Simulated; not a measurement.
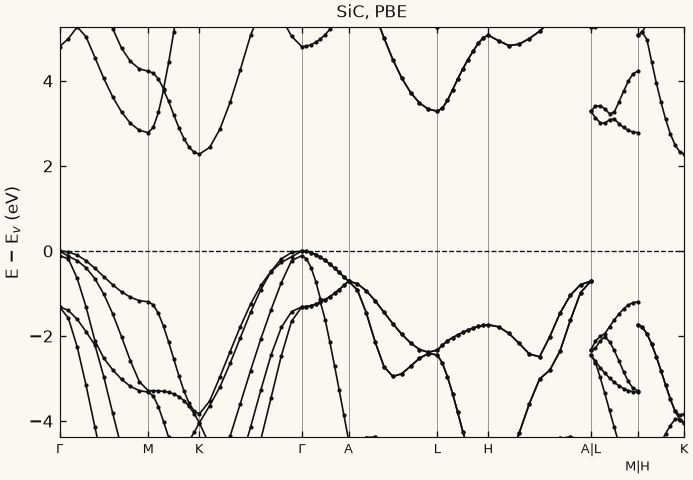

Band structure. Energies are counted from the top of the valence band.

Question: What lattice type does the k path imply?

Answer: A hexagonal (primitive) lattice: the path Γ–M–K–Γ–A–L–H–A|L–M|H–K runs through the special points of its Brillouin zone.

System: wurtzite SiC, space group P6_3mc, 4 atoms in the cell, relaxed with r2SCAN.

```cif
data_structure
_symmetry_space_group_name_H-M 'P6_3mc'
_symmetry_Int_Tables_number 186
_cell_length_a 3.0754
_cell_length_b 3.0754
_cell_length_c 5.0481
_cell_angle_alpha 90.000
_cell_angle_beta 90.000
_cell_angle_gamma 120.000
_cell_volume 41.35
loop_
_atom_site_label
_atom_site_type_symbol
_atom_site_symmetry_multiplicity
_atom_site_Wyckoff_symbol
_atom_site_fract_x
_atom_site_fract_y
_atom_site_fract_z
_atom_site_occupancy
Si1 Si 2 b 0.33333 0.66667 0.99959 1
C1 C 2 b 0.33333 0.66667 0.37541 1
```

Computed with an electronic-structure code: PBE, built-in PAW set, no spin polarisation, no spin-orbit coupling, 12×12×6 k mesh, 420 eV cutoff, Fermi-Dirac smearing of 0.02 eV.

Question: Read off the fundamental gap and say whether it is direct.

Answer: A semiconductor. The gap along this path is 2.28 eV and indirect, from the valence-band top at Γ to the conduction-band bottom at K; the smallest direct gap is 3.98 eV, at M.

Question: How many bands meet at the valence-band top?

Answer: Two bands meet at the valence-band top at Γ: it is doubly degenerate (spin aside). The next level lies only 0.11 eV lower.

Question: What are the direct gaps at Γ, L and K?

Answer: The direct gaps are 4.80 eV at Γ, 5.62 eV at L and 6.11 eV at K.

LDA, GGA and most meta-GGA functionals understate gaps. The cell is at 4 GPa in this functional.

Timing: the PBE band structure behind this (4 atoms in its input) took 1.9 s of wall time on 4 threads of Arm Neoverse V2, with a peak memory of 0.35 GiB. Launch command: `dft run input.yaml --threads 4 --pin off --max-ram 7372MiB --backend cpu --events-out ev --progress --plain --runs-dir out`. The host was shared with other jobs. The program was a development build.
